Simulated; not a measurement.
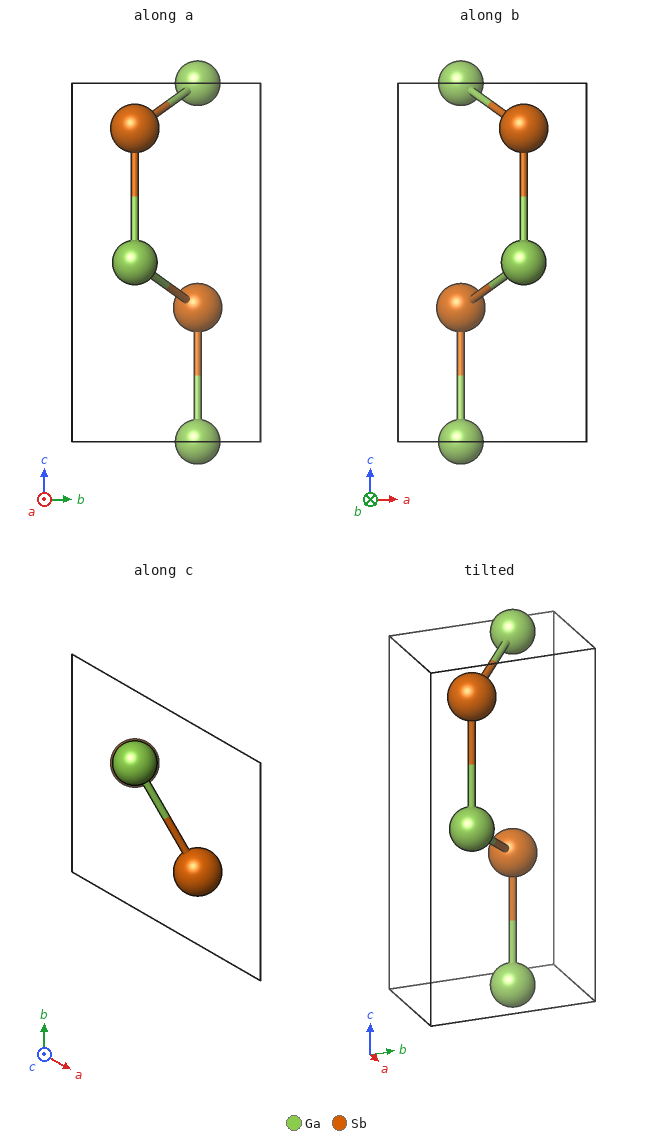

This ball-and-stick model is shown along the a axis, along the b axis, along the c axis and slightly off an axis. The outline marks the conventional unit cell.

Lattice parameters: a = 4.3236 Å, b = 4.3236 Å, c = 7.1200 Å, α = 90.000°, β = 90.000°, γ = 120.000°.

Q: Convert the drawing into a CIF with its space group and independent sites.

A:
```cif
data_structure
_symmetry_space_group_name_H-M 'P 63 m c'
_symmetry_Int_Tables_number 186
_cell_length_a 4.3236
_cell_length_b 4.3236
_cell_length_c 7.1200
_cell_angle_alpha 90.000
_cell_angle_beta 90.000
_cell_angle_gamma 120.000
_cell_volume 115.27
loop_
_atom_site_label
_atom_site_type_symbol
_atom_site_symmetry_multiplicity
_atom_site_Wyckoff_symbol
_atom_site_fract_x
_atom_site_fract_y
_atom_site_fract_z
_atom_site_occupancy
Ga1 Ga 2 b 0.3333 0.6667 0.0004 1
Sb1 Sb 2 b 0.3333 0.6667 0.3745 1
```

The structure was taken from a structure type filled with these elements by a generator (whether the compound takes this form wasn't checked). It is drawn as it came out of a relaxation with DFT, r2SCAN, plane waves, PAW.

Timing: the r2SCAN relaxation behind this (4 atoms in its input) took 70 s of wall time on 2 threads of Arm Neoverse N1, with a peak memory of 0.59 GiB. Command: `dft run input.yaml --threads 2 --pin off --max-ram 2211MiB --backend cpu --events-out ev --progress --plain --runs-dir out`. The host was shared, so the time is rough. The program was a development build.
